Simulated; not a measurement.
**Cd$_{5}$HgTe$_{6}$: density, localisation and related maps**

Input file:

```
crystal:
  lattice:
    - [4.6844189, 0.0, 0.0]
    - [0.0, 4.6844189, 0.0]
    - [0.0, 0.0, 19.8689396]
  atoms:
    - { symbol: Cd, position: [0.0, 0.0, 0.832863] }
    - { symbol: Cd, position: [0.0, 0.0, 0.167137] }
    - { symbol: Cd, position: [0.5, 0.5, 0.333591] }
    - { symbol: Cd, position: [0.0, 0.0, 0.5] }
    - { symbol: Cd, position: [0.5, 0.5, 0.666409] }
    - { symbol: Hg, position: [0.5, 0.5, 0.0] }
    - { symbol: Te, position: [0.5, 0.0, 0.084185] }
    - { symbol: Te, position: [0.0, 0.5, 0.250376] }
    - { symbol: Te, position: [0.5, 0.0, 0.416804] }
    - { symbol: Te, position: [0.0, 0.5, 0.583196] }
    - { symbol: Te, position: [0.5, 0.0, 0.749624] }
    - { symbol: Te, position: [0.0, 0.5, 0.915815] }
basis:
  ecutwfc: 420
kpoints:
  mp_grid: { grid: [8, 8, 2] }
  band_path:
    path:
      - [[0.0, 0.0, 0.0], [0.0, 0.5, 0.0], [0.5, 0.5, 0.0], [0.0, 0.0, 0.0], [0.0, 0.0, 0.5], [0.0, 0.5, 0.5], [0.5, 0.5, 0.5], [0.0, 0.0, 0.5]]
      - [[0.0, 0.5, 0.0], [0.0, 0.5, 0.5]]
      - [[0.5, 0.5, 0.0], [0.5, 0.5, 0.5]]
    npoints: 10
hamiltonian:
  xc: pbe
scf:
  occupations: { method: gaussian, width: 0.01 }
  n_extra_bands: 30
output:
  forces: true
  stress: true
  eigenvalues: true
  populations: true
  dos: { projected: true, de: 0.02, nscf_kmesh: { grid: [12, 12, 3] } }
  bader: false
  write_density: true
  write_potential: true
  elf: true
  volumetric_format: npy
```

Command:

```sh
dft run input.yaml --threads 4 --pin off --max-ram 8192MiB --backend cpu --events-out ev --progress --plain --runs-dir out
```

Below, planes, directions and counts refer to the conventional cell (a = 4.68 Å, b = 4.68 Å, c = 19.87 Å, α = 90.00°, β = 90.00°, γ = 90.00°).

Space group P-4m2; a structure generated by program, which may or may not match a known phase.

Computed with DFT PBE, scalar-relativistic, plane waves, PAW.

In a PAW calculation such maps are meaningful between the atoms, not at the nuclei.

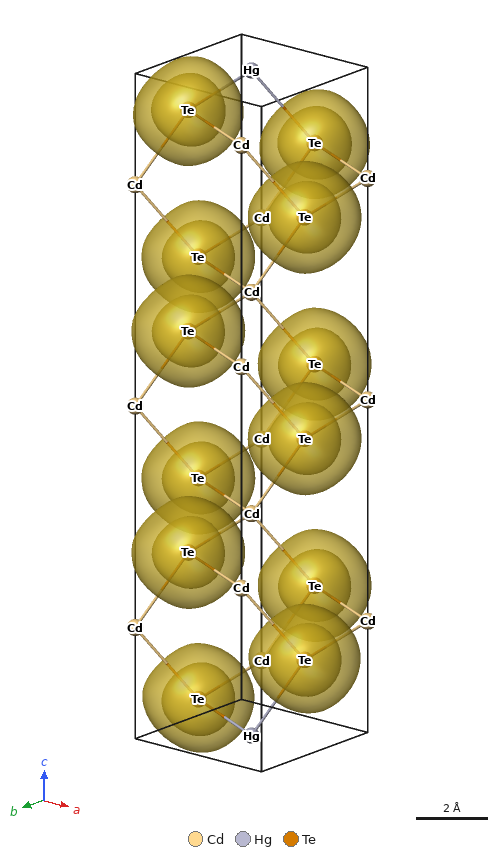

Figure 1. Isosurface of the ELF at 0.55 (yellow), seen at an oblique angle. Core shells and regions of very low density are left out. Sticks mark near contacts.

What do the ELF domains correspond to?

Answer. The ELF exceeds this value in six regions wrapped around Te (the valence shell of each), counted in one cell of 12 atoms. Any copies at cell faces, edges or corners count once. Profiles from the grid: Cd–Te (2.86 Å): the ELF is about 0.50 at the midpoint and 0.15 at its lowest between the atoms. Hg–Te (2.88 Å): the ELF is about 0.40 at the midpoint and 0.25 at its lowest between the atoms.

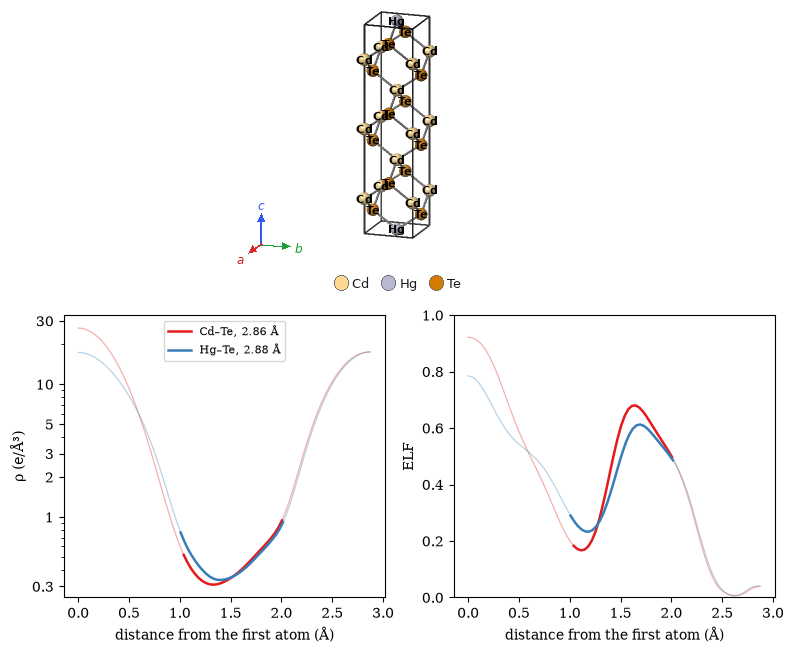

Figure 2. Valence charge density (pseudo) and electron localisation function along straight lines between neighbouring atoms. Thin, pale parts lie inside the atomic spheres. The structure is drawn too.

What can be read from the curves?

Answer. Cd–Te (2.86 Å): ρ is about 0.32 e/Å³ halfway; the ELF is about 0.50 at the midpoint and 0.15 at its lowest between the atoms.
Hg–Te (2.88 Å): ρ is about 0.34 e/Å³ halfway; the ELF is about 0.40 at the midpoint and 0.25 at its lowest between the atoms.

Does the calculation make it a metal, or give it a gap?

Answer. It is gapped, with a Kohn–Sham gap of 0.30 eV on the k-point mesh, an upper bound to the gap of this method.

Time and hardware: the PBE single point behind this (12 atoms in its input) needed 3.3 min of wall time on 4 threads of Intel Xeon Platinum 8259CL (Skylake/Cascade Lake), with a peak memory of 3.9 GiB. The host was shared with other jobs. The program was a development build.
